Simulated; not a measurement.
Consider LaP.

The calculation's input:

```
crystal:
  lattice:
    - [-0.0688927131, 3.0247441246, 3.0247441246]
    - [3.0247441246, -0.0688927131, 3.0247441246]
    - [3.0247441246, 3.0247441246, -0.0688927131]
  atoms:
    - { symbol: La, position: [0.0, 0.0, 0.0] }
    - { symbol: P, position: [0.5, 0.5, 0.5] }
kpoints:
  mp_grid: { grid: [6, 6, 6] }
  band_path:
    path:
      - [0.0, 0.0, 0.0]
      - [0.5, 0.0, 0.5]
      - [0.625, 0.25, 0.625]
      - [0.375, 0.375, 0.75]
      - [0.5, 0.5, 0.5]
      - [0.5, 0.25, 0.75]
      - [0.0, 0.5, 0.5]
    npoints: 1
hamiltonian:
  xc: hse06
scf:
  occupations: { method: fermi_dirac, width: 0.02 }
  n_extra_bands: 4
output:
  forces: true
  stress: true
  eigenvalues: true
  write_density: true
  write_potential: true
  elf: true
  volumetric_format: npy
```

Run with:

```sh
dft run input.yaml --threads 4 --pin off --max-ram 3686MiB --backend cpu --events-out ev --progress --plain --runs-dir out
```

Below, planes, directions and counts refer to the conventional cell (a = 4.38 Å, b = 4.38 Å, c = 10.36 Å, α = 90.00°, β = 90.00°, γ = 120.00°).

Space group R-3m; started from the rocksalt prototype, which need not be the ambient phase; changed on purpose from its base cell (epitaxial 111 strain +1.9%); computed pressure about −2 GPa in this cell.

The calculation used an electronic-structure code, DFT, HSE06, plane waves, PAW.

Predict the valence pseudo-density and electron localisation function between the atoms.

Answer. La–P (3.06 Å): ρ at the midpoint is about 0.22 e/Å³; the ELF peaks at about 0.85 in the valence shell of P, 0.9 Å from its nucleus, and drops to about 0.20 between the two atoms.

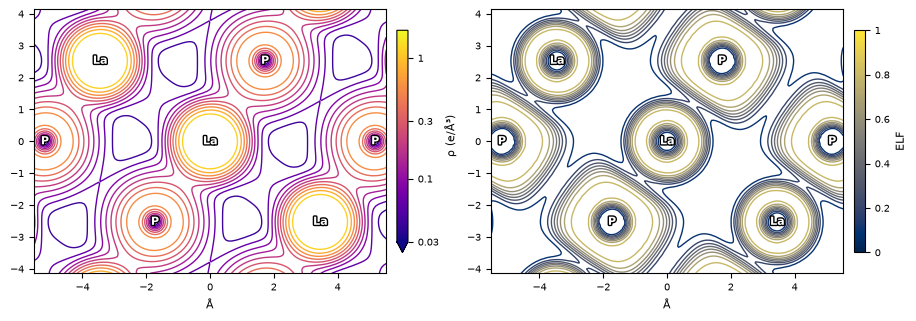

Computed valence pseudo-density and electron localisation function on the (110) plane of the conventional cell, in this order. 

In a PAW calculation such maps are meaningful between the atoms, not at the nuclei.

Timing: the HSE06 single point behind this (2 atoms in its input) took 47 s on 4 threads of Intel Xeon Platinum 8488C (Sapphire Rapids). The host was shared with other jobs. The program was a development build.
